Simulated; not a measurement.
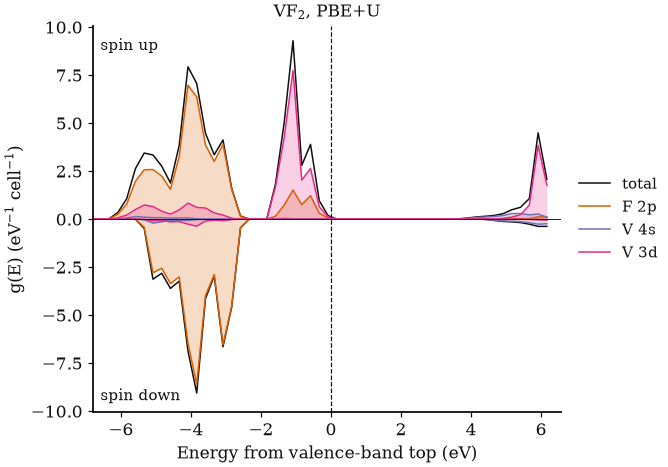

Density of states. Energies are counted from the top of the valence band. The partial curves are projected on Löwdin-orthogonalised atomic shells. Spin-down states are drawn negative.

System: VF₂, space group P4_2/mnm, 6 atoms in the cell.

```cif
data_structure
_symmetry_space_group_name_H-M 'P4_2/mnm'
_symmetry_Int_Tables_number 136
_cell_length_a 5.0209
_cell_length_b 5.0209
_cell_length_c 3.3005
_cell_angle_alpha 90.000
_cell_angle_beta 90.000
_cell_angle_gamma 90.000
_cell_volume 83.21
loop_
_atom_site_label
_atom_site_type_symbol
_atom_site_symmetry_multiplicity
_atom_site_Wyckoff_symbol
_atom_site_fract_x
_atom_site_fract_y
_atom_site_fract_z
_atom_site_occupancy
V1 V 2 a 0.00000 0.00000 0.00000 1
F1 F 4 f 0.30400 0.30400 0.00000 1
```

DFT with PBE, PAW plane waves, Ueff = 6.45 eV on V d, spin-polarised, 5×5×7 k mesh, 420 eV cutoff.

> Is there a gap at the Fermi level, and how wide?

There is a gap; over the k points computed it is 3.46 eV.

> Which states form the top of the valence band?

By projected weight, the top eV of the valence band is V 3d (70 %) and F 2p (30 %).

The structure was built from a prototype or by substitution, so it need not be a known phase.

Timing: the run behind this (6 atoms in its input) took 34 s of wall time on one thread (processor not recorded). The program was a development build.
